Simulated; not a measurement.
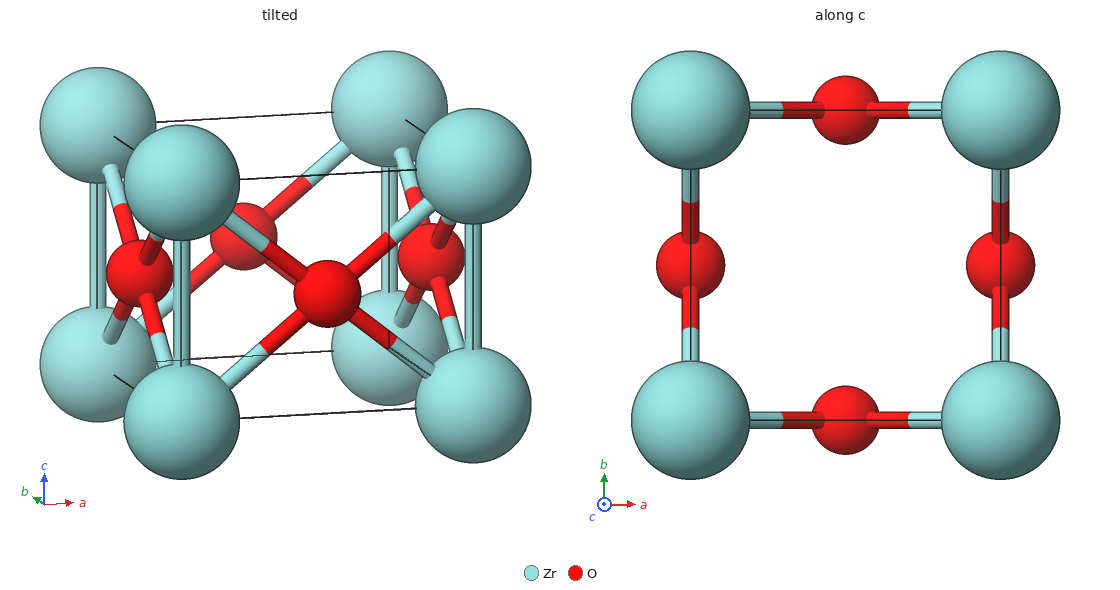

The structure above is drawn in ball-and-stick style and viewed slightly off an axis and along the c axis. The box is the conventional unit cell; atoms on or close to its faces, edges and corners are drawn wherever they repeat. Cell: a = 3.50 Å, b = 3.50 Å, c = 2.81 Å, α = 90.00°, β = 90.00°, γ = 90.00°.

Starting structure: a random cell made by a generator, so it need not be a real form of the compound. Earlier steps of the study may have refined or changed the cell and positions. An electronic-structure calculation with the program was run on it.

What is this?

The formula is ZrO₂. The structure has P4/mmm (No. 123) symmetry and a primitive tetragonal lattice. Counting shared atoms by their share gives 1 Zr, 2 O, or 3 atoms. The neighbours of Zr are eight O and two Zr (about 2.2 Å to O, 2.8 Å to Zr). Around each O lie four Zr in a distorted square planar arrangement at about 2.2 Å. Some metal-metal contacts may not be counted. The bonds build a three-dimensional framework.

Theory: DFT PBE, scalar-relativistic, plane waves, PAW. Numerical settings: a cutoff energy of 420 eV, Brillouin-zone sampling on a 14×14×16 mesh, Gaussian smearing of 0.1 eV, no spin polarisation.

What is the band gap, if any?

No gap: in this calculation bands cross the Fermi level.

How are the electrons shared out in a Bader analysis?

Zr +2.48 e; O -1.24 e.

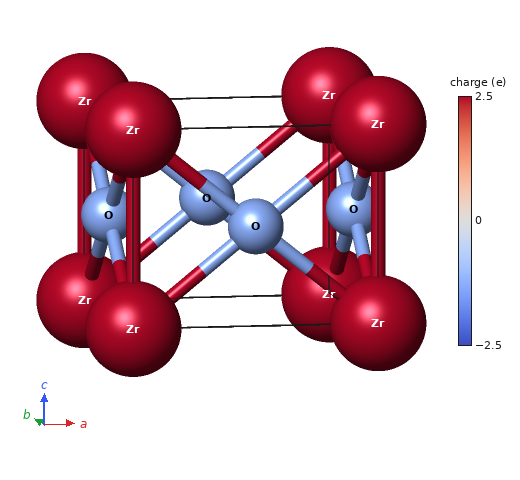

The atoms coloured by those charges. The run's cell of 3 atoms is drawn.

Does this geometry sit at a stationary point of the energy?

Yes. All forces vanish to within 0.01 eV/Å. The pressure is 0.0 GPa, close to zero.

Time and hardware: the PBE single point behind this (3 atoms in its input) took 36 s of wall time on one thread of Arm Neoverse V1, with a peak memory of 0.46 GiB. Launch command: `dft run input.yaml --threads 1 --pin off --max-ram 2560MiB --backend cpu --events-out ev --progress --plain --runs-dir out`. The host was shared, so the time is rough. The program was a development build.
